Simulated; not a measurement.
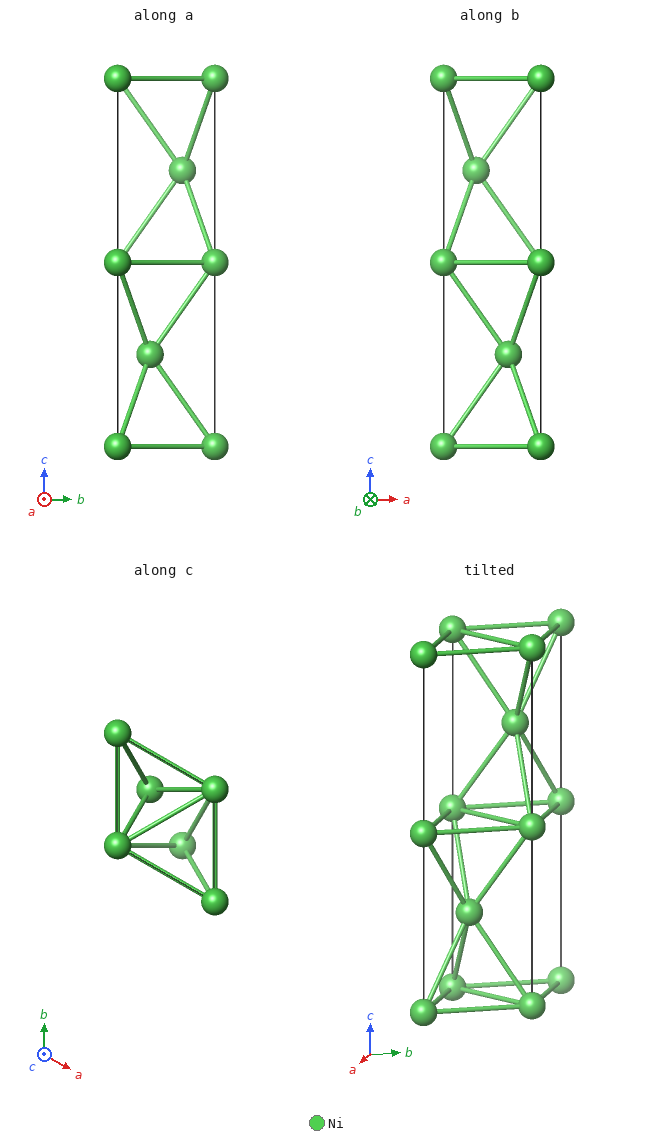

Drawn in the ball-and-stick manner and seen along the a axis, along the b axis, along the c axis and slightly off an axis. The lines enclose the conventional unit cell; boundary atoms appear with their images.

Lattice parameters: a = 2.4862 Å, b = 2.4862 Å, c = 8.1500 Å, α = 90.000°, β = 90.000°, γ = 120.000°.

Reconstruct the structure as a CIF in P1 with every atom of the cell.

Answer.
```cif
data_structure
_symmetry_space_group_name_H-M 'P 1'
_symmetry_Int_Tables_number 1
_cell_length_a 2.4862
_cell_length_b 2.4862
_cell_length_c 8.1500
_cell_angle_alpha 90.000
_cell_angle_beta 90.000
_cell_angle_gamma 120.000
_cell_volume 43.63
loop_
_atom_site_label
_atom_site_type_symbol
_atom_site_fract_x
_atom_site_fract_y
_atom_site_fract_z
_atom_site_occupancy
Ni1 Ni 0.0000 0.0000 0.0000 1
Ni2 Ni 0.0000 0.0000 0.5000 1
Ni3 Ni 0.3333 0.6667 0.7500 1
Ni4 Ni 0.6667 0.3333 0.2500 1
```

It goes back to a structure type filled with this element by a generator (whether the element takes this form wasn't checked). Atoms and cell were optimised with DFT PBE, scalar-relativistic, plane waves, PAW.

Time and hardware: the PBE cell relaxation behind this (4 atoms in its input) needed 2 min of wall time on one thread (processor not recorded). The program was a development build.
